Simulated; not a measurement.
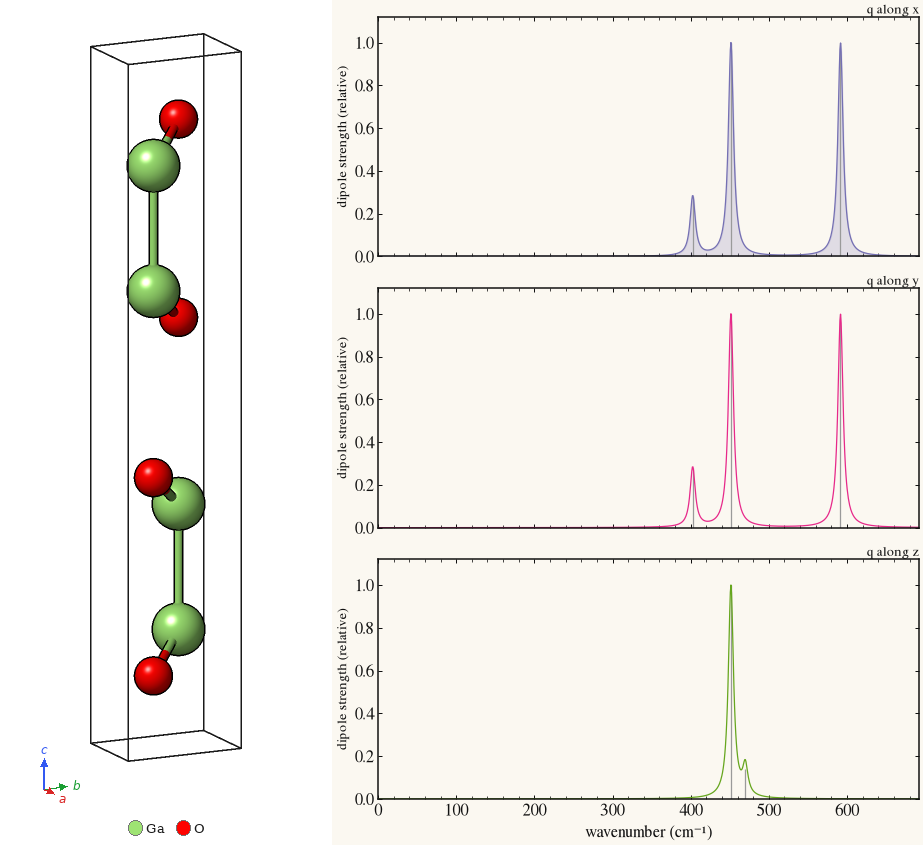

The figure shows the polar optical modes, transverse and longitudinal, for each direction of approach to the zone centre for GaO, space group P6_3/mmc (No. 194) (cell built by us, not taken from a database). Lines are broadened by Lorentzians of 8 cm⁻¹ full width; each panel is scaled to its strongest line. The conventional cell is drawn beside the plot.

Structure:
```
CELL_PARAMETERS angstrom
3.10466 0.00000 0.00000
-1.55233 2.68872 0.00000
0.00000 0.00000 13.91460
ATOMIC_POSITIONS crystal
Ga 0.33333 0.66667 0.15997
Ga 0.66667 0.33333 0.65997
Ga 0.33333 0.66667 0.34003
Ga 0.66667 0.33333 0.84003
O 0.33333 0.66667 0.60767
O 0.66667 0.33333 0.10767
O 0.33333 0.66667 0.89233
O 0.66667 0.33333 0.39233
```

Computed with an electronic-structure code: optical phonons of an insulator on the approach to the zone centre along x, y and z with the field of polar modes, imaginary frequencies are negative; plane waves with PAW datasets. Level: PBE, no spin polarisation.

- wave cutoff: 420 eV
- k mesh: 12×12×2
- occupations: fixed
- pressure: 0 GPa

Where do the polar lines stronger than 2 % of the strongest lie for each direction?

Answer. Along x the polar lines lie at 402.6, 451.5, 591.7 cm⁻¹; along y the polar lines lie at 402.6, 451.5, 591.7 cm⁻¹; along z the polar lines lie at 451.5, 469.9 cm⁻¹.

Keep in mind: response not fully shown to be converged on the k mesh; weakly bound, no dispersion correction.

The computed values:

```tsv
at	frequency (cm⁻¹)	degeneracy	dipole strength ((D/Å)²/amu)
x	19.0	1	0
x	21.9	2	0
x	74.8	2	0
x	77.6	2	0
x	196.2	1	0
x	197.5	1	0
x	402.6	1	11.8
x	451.3	2	0
x	451.5	1	42.2
x	452.0	2	0
x	452.2	2	0
x	477.4	1	0
x	487.2	1	0
x	490.7	1	0
x	591.7	1	42.2
y	19.0	1	0
y	21.9	2	0
y	74.8	2	0
y	77.6	2	0
y	196.2	1	0
y	197.5	1	0
y	402.6	1	11.8
y	451.3	2	0
y	451.5	1	42.2
y	452.0	2	0
y	452.2	2	0
y	477.4	1	0
y	487.2	1	0
y	490.7	1	0
y	591.7	1	42.2
z	19.0	1	0
z	21.9	2	0
z	74.8	2	0
z	77.6	2	0
z	196.2	1	0
z	197.5	1	0
z	451.3	2	0
z	451.5	2	84.4
z	452.0	2	0
z	452.2	2	0
z	469.9	1	11.8
z	477.4	1	0
z	487.2	1	0
z	490.7	1	0
```

Run time: a run of the PBE phonon calculation behind this took 6.8 min on 2 threads of Arm Neoverse V2, with a peak memory of 2.1 GiB. The command was `dft run input.yaml --threads 2 --pin off --max-ram 6144MiB --backend cpu --events-out ev --progress --plain --runs-dir out`. The host was shared, so the time is rough. The program was a development build.
